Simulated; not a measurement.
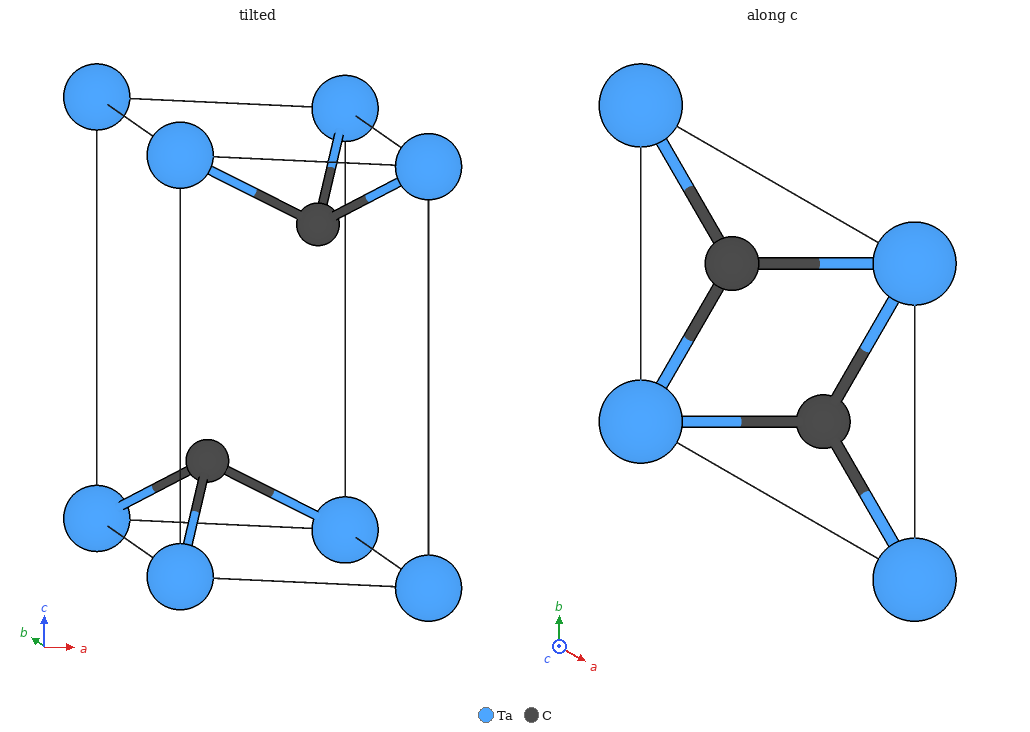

A ball-and-stick rendering, viewed slightly off an axis and along the c axis. The edges of the conventional unit cell are marked. Cell: a = 3.23 Å, b = 3.23 Å, c = 5.56 Å, α = 90.00°, β = 90.00°, γ = 120.00°.

Starting structure: a structure type filled with these elements by a generator (whether the compound takes this form wasn't checked). Earlier steps of the study may have refined or changed the cell and positions. The program was used for an electronic-structure calculation on it.

Question: State composition, symmetry and coordination.

Answer: Formula: TaC$_{2}$. Symmetry: P-3m1 (No. 164), primitive hexagonal lattice. The cell comprises 1 formula unit: 1 Ta, 2 C. About every Ta there are six C in a distorted octahedral arrangement at about 2.1 Å. Around each C lie three Ta in a trigonal pyramidal arrangement at about 2.1 Å. Some metal-metal contacts may not be counted. The contacts within bonding distance build TaC2 layers parallel to (001).

Run with DFT PBE, scalar-relativistic, plane waves, PAW and these settings: plane-wave cutoff 420 eV, an 18×18×8 sampling of the Brillouin zone, Gaussian smearing of 0.1 eV, no spin polarisation.

Question: What does the calculation say: metal or gapped?

Answer: No gap: in this calculation bands cross the Fermi level.

Question: Give the Bader charge of each element.

Answer: Ta +1.96 e; C -0.98 e.

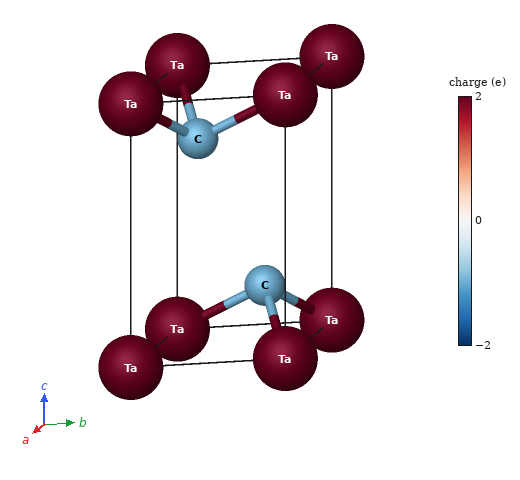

The atoms coloured by those charges. The run's cell of 3 atoms is drawn.

Question: Can this geometry be taken as optimised?

Answer: Yes. All forces vanish to within 0.01 eV/Å. The pressure is 0.0 GPa, close to zero.

Cost: the PBE single point behind this (3 atoms in its input) took 55 s on one thread of Intel Xeon Platinum 8488C (Sapphire Rapids), with a peak memory of 0.6 GiB. The command was `dft run input.yaml --threads 1 --pin off --max-ram 2560MiB --backend cpu --events-out ev --progress --plain --runs-dir out`. The host was shared with other jobs. The program was a development build.
